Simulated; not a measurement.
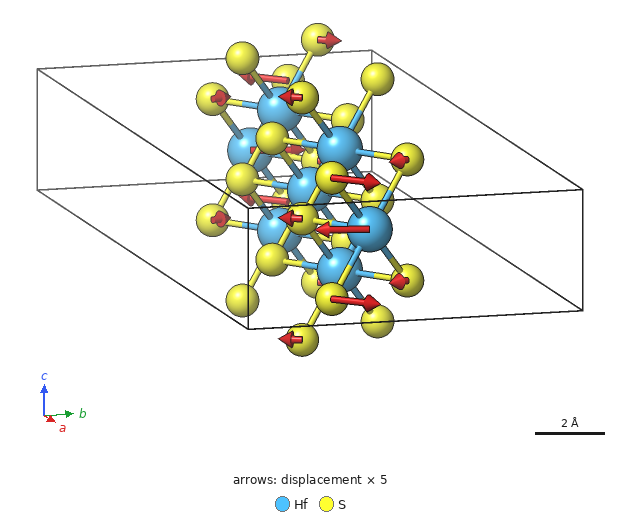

A relaxation of a wire of composition HfS$_{2}$. The starting structure is drawn; red arrows show the displacements (the part carried along by the change of the cell is left out), magnified 5 times.

The picture is a ball-and-stick view of the cell of the calculation, with the vacuum cut short, seen slightly off an axis.

Case: zigzag ribbon, 5 formula units a period.

Method: DFT PBEsol, scalar-relativistic, plane waves, PAW. Settings: plane-wave cutoff 420 eV; k-point mesh 1 × 1 × 15; occupations gaussian; smearing width 0.05 eV; no spin polarisation; cell relaxed at fixed a, b, alpha, beta, gamma; force threshold 0.02 eV/Å; at most 45 steps.

Question: Describe the change and its energy.

Answer: The largest moves, 0.33 Å, are those of S atoms. Largest moves by element: S 0.33 Å, Hf 0.33 Å. Along the periodic axis the drawn cell goes c 3.597 → 3.560 Å (−1.0 %). Some distances before and after: Hf–S 2.531 → 2.409 Å, Hf–S 2.531 → 2.585 Å, Hf–S 2.531 → 2.488 Å, Hf–S 2.531 → 2.549 Å. Among the angles between lasting bonds that change: S–Hf–S 180.0° → 160.6°, S–Hf–S 90.6° → 106.7°, S–Hf–S 90.6° → 95.3°. After 6 accepted moves (7 points after the start) the energy has fallen by 0.894 eV per cell of the calculation. Largest force component: 2.5 eV/Å at the start, 0.0048 eV/Å at the end. The SCF was repeated once at an unchanged geometry on a basis and grid sized afresh for the cell, which shifted the energy by 0.5 meV per cell of the calculation at most. The run took 9.4 min on 4 threads of Intel(R) Xeon(R) Processor @ 2.50GHz (Skylake/Cascade Lake), with other jobs on the host, peak memory 3 GiB.
